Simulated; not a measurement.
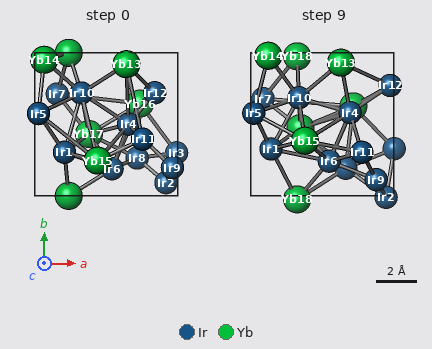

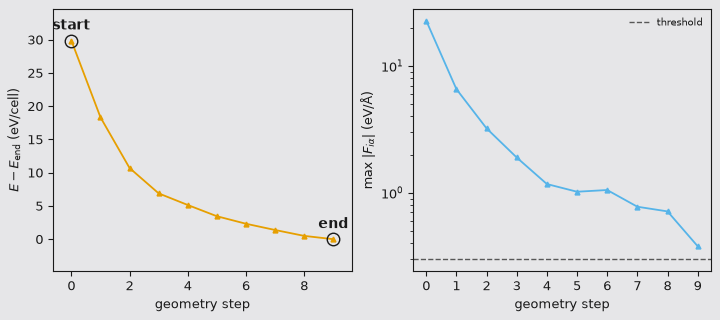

First and last geometry of a relaxation of an amorphous cell of composition YbIr2 (coarse preliminary run), with the history of the run. A ball-and-stick model of the cell of the calculation, seen along the c axis.

Computed with DFT PBE, scalar-relativistic, plane waves, PAW. Settings: plane-wave cutoff 420 eV; k-point mesh 1 × 1 × 1; occupations gaussian; smearing width 0.1 eV; no spin polarisation; atoms relaxed in a fixed cell; force threshold 0.3 eV/Å; at most 10 steps.

### Read the history and describe the run.

The relaxation stopped without meeting its thresholds, so the last structure isn't shown to be converged. It used up its limit of 10 steps. The energy falls by 29.880 eV per cell of the calculation in 9 geometry steps. Largest force component: 23 eV/Å at the start, 0.38 eV/Å at the end. The largest moves, 1.09 Å, are those of Ir12 and Yb15. Yb15 goes along [−1 2 0]. By element the largest moves are Yb 1.09 Å, Ir 1.08 Å. The lattice vectors keep their values. Some distances before and after: Ir1–Yb17 3.961 → 5.559 Å, Ir8–Yb18 4.590 → 3.170 Å, Ir11–Yb17 3.489 → 4.787 Å, Ir1–Yb17 (another image) 3.852 → 2.647 Å. New near contacts form: Ir10–Ir12 (3.56 → 2.83 Å), Ir2–Ir12 (3.36 → 2.59 Å), Ir2–Ir7 (3.27 → 2.50 Å), Ir3–Ir7 (3.31 → 2.61 Å). Near contacts open: Yb13–Yb15 (2.77 → 3.80 Å), Yb14–Yb18 (2.69 → 3.79 Å). Bond angles that change, for instance: Ir4–Ir12–Yb14 148.9° → 105.3°, Yb17–Ir7–Yb18 118.2° → 76.5°, Yb13–Ir12–Yb16 133.0° → 97.2°.

Limits of the set-up: the k-point mesh may be coarse for a cell with partly filled bands; the periodic images lie only 7.2 Å apart, so the values are limited by the cell's size; 4f states are treated without a Hubbard U.

The PBE relaxation behind this (18 atoms in its input) lasted 25 s of wall time on 8 threads of Arm Neoverse V2, with a peak memory of 0.59 GiB. Launch command: `dft run input.yaml --threads 8 --pin off --max-ram 14336MiB --backend cpu --events-out ev --progress --plain --runs-dir out`. The host was shared, and the program was a development build.
